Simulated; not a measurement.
# Run report: CdHg3Te4, single-point calculation

- system: CdHg3Te4 (8 atoms in the cell)
- method: DFT, PBE, paw_fr, spin-orbit coupling

The structure was made by a generator, so it may or may not be a known phase. The run did not end well.

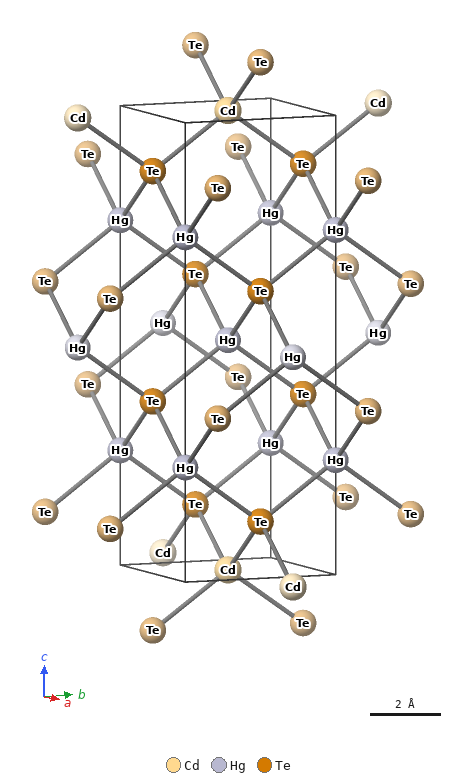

Fig. 1: The input geometry (ball-and-stick view of the cell of the calculation, seen slightly off an axis; neighbours outside the cell are drawn fainter). Near neighbours in the crystal (not all of them lie inside the picture): Cd has 4 Te at 2.87 Å; Hg has 4 Te at 2.88 Å; Te has 2 Cd at 2.87 Å and 2 Hg at 2.88 Å; Te has 4 Hg at 2.88 Å.

Input file
```yaml
crystal:
  lattice:
    - [4.6997283146, 0.0, 0.0]
    - [0.0, 4.6997283146, 0.0]
    - [0.0, 0.0, 13.2678607411]
  atoms:
    - { symbol: Cd, position: [0.5, 0.5, 0.0] }
    - { symbol: Hg, position: [0.0, 0.0, 0.7505131328] }
    - { symbol: Hg, position: [0.0, 0.0, 0.2494868672] }
    - { symbol: Hg, position: [0.5, 0.5, 0.5] }
    - { symbol: Te, position: [0.5, 0.0, 0.8761728202] }
    - { symbol: Te, position: [0.0, 0.5, 0.1238271798] }
    - { symbol: Te, position: [0.5, 0.0, 0.3746928399] }
    - { symbol: Te, position: [0.0, 0.5, 0.6253071601] }
basis:
  ecutwfc: 420
kpoints:
  mp_grid: { grid: [8, 8, 4] }
hamiltonian:
  xc: pbe
  pseudopotentials: { kind: paw_fr }
scf:
  occupations: { method: gaussian, width: 0.1 }
  mixing: { algorithm: msr1, beta: 0.9 }
output:
  forces: true
  eigenvalues: true
  stress: true
magnetization:
  noncollinear: true
  spin_orbit: true
```

Run as:
```bash
dft run input.yaml --threads 1 --pin off --max-ram 2560MiB --backend cpu --events-out ev --progress --plain --runs-dir out
```

Log
```
Engine: dft, x86_64-unknown-linux-gnu
Pseudopotentials: kind: paw_fr
Pseudopotential: Cd, paw_fr, valence charge 20, recommended cutoff 420 eV (normal), Cd.paw#standard-fr
Pseudopotential: Hg, paw_fr, valence charge 20, recommended cutoff 420 eV (normal), Hg.paw#standard-fr
Pseudopotential: Te, paw_fr, valence charge 16, recommended cutoff 420 eV (normal), Te.paw#standard-fr
Functional definition: PBE
  parameter kappa = 0.804
  parameter beta = 0.06672455060314922
  exchange = pbe_x(kappa = kappa, mu = beta*pi^2/3)
  correlation = pbe_c(beta = beta)
non-collinear run that drives no moment, with spin-orbit: no starting moment large enough to seed its density (crystal.atoms[].spin), no starting occupations that ask for one, no magnetisation constraint and no magnetic field, so the semilocal B_xc is pinned to zero
Crystal: 8 atoms, lattice volume = 293.053 Å³
Basis set: ecut = 420 eV, 5733 PW (Γ), exchange–correlation on 64×64×180 points (8 copies of the dense FFT grid, shifted against one another)
Bands: 174, of which v1, the nominal top of the filled ones, is band 144 counted from 1 (143 counted from 0)
Symmetry: 8 space group operations + 8 with time reversal
Magnetic group: BNS 115.284 (UNI 944), of the structure as read, at distance tolerance 6.6e-5 Å
k-points: 45 of 256 (time reversal used)
Projection manifold: j_resolved (fully-relativistic pseudo-atomic orbitals)
Non-local potential: Cd, projectors of the file, l = 0: 3, l = 1: 4, l = 2: 4, l = 3: 2
Non-local potential: Hg, projectors of the file, l = 0: 3, l = 1: 4, l = 2: 4, l = 3: 2
Non-local potential: Te, projectors of the file, l = 0: 2, l = 1: 4, l = 2: 4, l = 3: 4
PAW form: soft (Blöchl's): semilocal exchange-correlation on the pseudo side does not see the compensation charge
PAW one-centre angular grid: Cd, 590 points (default); XC on 64 Gauss nodes
PAW one-centre angular grid: Hg, 590 points (default); XC on 64 Gauss nodes
PAW one-centre angular grid: Te, 590 points (default); XC on 64 Gauss nodes
Initial density: superposition of atomic densities (chi_scale 0.1, normalization cell, long waves kept (reshape's long-wave potential 0.74 eV rms))
Initial wavefunctions: pseudopotential atomic-orbital guess
Functional: x = pbe(κ = 0.804, μ = 0.2195149727645171), c = pbe(β = 0.06672455060314922)
SCF iter   1: F=—  HF=-77753.896050 eV  |F-HF|=—  |Δ(HF+E_count)|=         —  Δρ=2.79e-2  dr2=1.13e1  dr2_m=0.00e0 (ungated)  ethr=1.00e-1  |M|=0.00e0 ∫|m|=0.00e0 μB  |m|>n=0.0e0 m-floor=0.0e0 τ_xc=0.0e0  β_m=0.90  ⟨swp⟩=6.2  Hψ=25488  notcnv=0
preconditioner: auto → none  [metal: Δε(μ)=0.087 eV  Ē_g=10.052 eV  σ=0.100 eV  W_gap=0.40  n_scr=74 (ndim 8)  ℏωp=18.4 eV  f_vac=0.192  D(μ)=0.44/eV (n_scr^D=2)  sad-step TF]
SCF iter   2: F=—  HF=-77752.755089 eV  |F-HF|=—  |Δ(HF+E_count)|=    1.14e0  Δρ=1.29e-2  dr2=4.26e0  dr2_m=0.00e0 (ungated)  ethr=7.84e-3  |M|=0.00e0 ∫|m|=0.00e0 μB  |m|>n=0.0e0 m-floor=0.0e0 τ_xc=0.0e0  β_m=0.52  ⟨swp⟩=4.4  Hψ=17227  notcnv=0  defer=7
SCF iter   3: F=—  HF=-77754.697739 eV  |F-HF|=—  |Δ(HF+E_count)|=    1.94e0  Δρ=2.15e-2  dr2=2.44e1  dr2_m=0.00e0 (ungated)  ethr=2.96e-3  |M|=0.00e0 ∫|m|=0.00e0 μB  |m|>n=0.0e0 m-floor=0.0e0 τ_xc=0.0e0  β_m=0.56  ⟨swp⟩=6.8  Hψ=22515  notcnv=0  defer=2  recentre
iter 4 solved again at ethr=2.63e-4 eV; its pass at ethr=2.96e-3 eV (dr2=3.78e-1 eV) is discarded
SCF iter   4: F=—  HF=-77752.142331 eV  |F-HF|=—  |Δ(HF+E_count)|=    2.56e0  Δρ=4.78e-3  dr2=3.80e-1  dr2_m=0.00e0 (ungated)  ethr=2.63e-4  |M|=0.00e0 ∫|m|=0.00e0 μB  |m|>n=0.0e0 m-floor=0.0e0 τ_xc=0.0e0  β_m=0.49  ⟨swp⟩=2.1  Hψ=35824  notcnv=0  defer=4
```

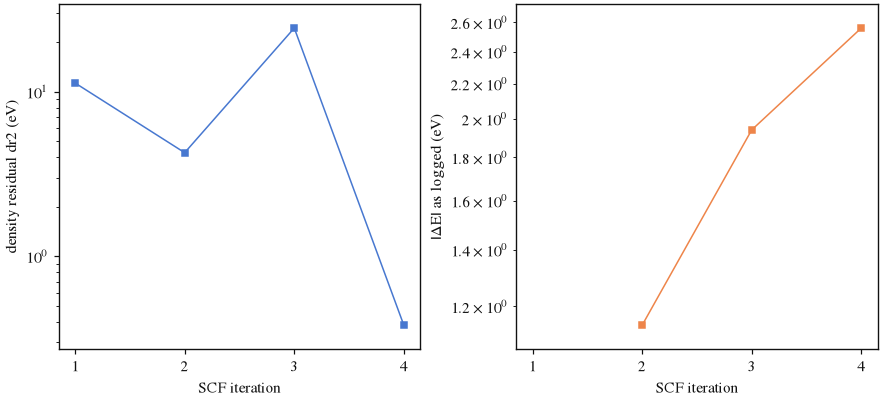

Fig. 2: Convergence of the self-consistent field: density residual dr2 and size of the energy change against the SCF iteration. The run ended after 4 iterations.

Outcome

- outcome: stopped at the time limit
- space group (tolerance 0.01 Å): P-4m2 (115)
- hardware: 1 thread of Intel Xeon (Granite Rapids), 128 GiB of memory available, shared host
- wall time: 4.4 min
- peak memory: 2.3 GiB

Settings chosen away from the usual ones: hamiltonian.pseudopotentials set to {"kind": "paw_fr"}; magnetization set to {"noncollinear": true, "spin_orbit": true}; scf.mixing.algorithm set to msr1; scf.mixing.beta set to 0.9. The run was cut off by its time limit, so the output is incomplete.
